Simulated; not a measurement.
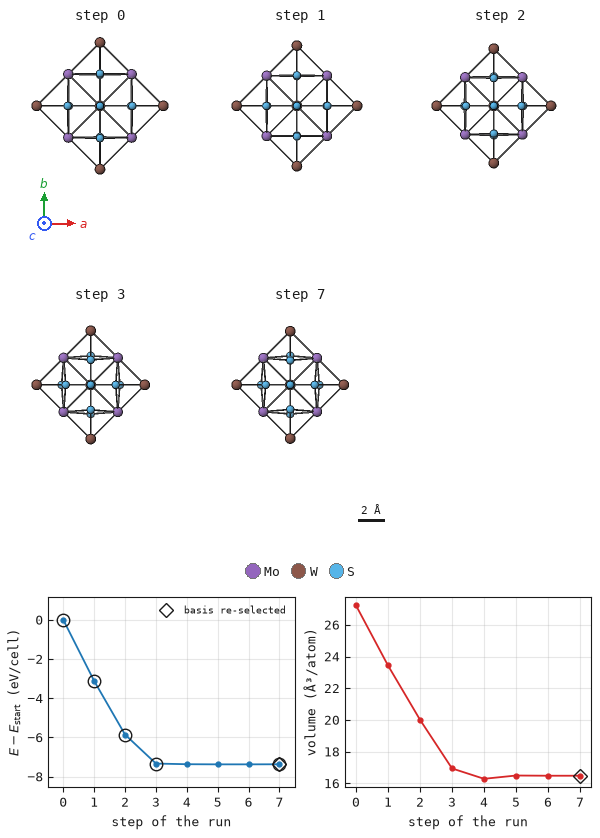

Frames of a relaxation of a crystal of Mo₂WS₆ (built on the Cs2SnI6-225 type type), marked on the history of the run. A ball-and-stick model of the atoms within 5.8 Å of the atom that moves most (axes of the conventional cell (4 times the calculation's cell)), seen along the c axis. Lengths and directions refer to the drawn axes.

Level of theory: DFT, PBEsol, plane waves, PAW.

The input:
```yaml
crystal:
  lattice:
    - [0.0, 4.96651336, 4.96651336]
    - [4.96651336, 0.0, 4.96651336]
    - [4.96651336, 4.96651336, 0.0]
  atoms:
    - { symbol: Mo, position: [0.25, 0.25, 0.25] }
    - { symbol: Mo, position: [0.75, 0.75, 0.75] }
    - { symbol: W, position: [0.0, 0.0, 0.0] }
    - { symbol: S, position: [0.24495155, 0.75504845, 0.75504845] }
    - { symbol: S, position: [0.75504845, 0.24495155, 0.75504845] }
    - { symbol: S, position: [0.24495155, 0.75504845, 0.24495155] }
    - { symbol: S, position: [0.75504845, 0.24495155, 0.24495155] }
    - { symbol: S, position: [0.75504845, 0.75504845, 0.24495155] }
    - { symbol: S, position: [0.24495155, 0.24495155, 0.75504845] }
kpoints:
  mp_grid: { grid: [4, 4, 4] }
hamiltonian:
  xc: pbesol
scf:
  occupations: { method: fermi_dirac, width: 0.03 }
relax:
  f_tol: 0.01
  cell: {}
  max_steps: 120
```

Run as
```bash
dft run input.yaml --threads 4 --pin off --max-ram 4608MiB --backend cpu --events-out ev --progress --plain --runs-dir out
```

Describe the path.

The energy falls by 7.371 eV per cell of the calculation in 6 accepted moves (7 points after the start). The largest force component goes from 0.68 to 0.0015 eV/Å. Pressure: −16.07 GPa at the start and 0.00 GPa at the end. The SCF was repeated once at an unchanged geometry on a basis and grid sized afresh for the cell, which shifted the energy by 4.2 meV per cell of the calculation at most. The largest moves relative to the cell, 0.22 Å, are those of S4, S5, S6, S7, S8 and S9. S9 goes along +c. W and Mo stay in place. The drawn cell changes as follows: a = b = c 9.933 → 8.403 Å (−15.4 %); the volume changes by −39.5 %. Near-neighbour distances that change, for instance: S4–S5 3.583 → 2.716 Å, Mo1–S4 3.512 → 2.976 Å, W3–S4 2.433 → 2.281 Å. The space group stays Fm-3m (No. 225). Cost: 95 s on 4 threads of Intel(R) Xeon(R) Processor @ 2.50GHz (Skylake/Cascade Lake) (shared host), peak memory 0.72 GiB. Energy changes below include the shifts from bases selected anew. From step 0 to 1: volume −13.9 %, energy −3.121 eV per cell of the calculation. From step 1 to 2: S atoms move most (0.10 Å), volume −14.6 %, energy −2.737 eV per cell of the calculation. From step 2 to 3: S atoms move most (0.10 Å), volume −15.3 %, energy −1.477 eV per cell of the calculation. From step 3 to 7: S atoms move most (0.02 Å), volume −2.7 %, energy −35.7 meV per cell of the calculation.
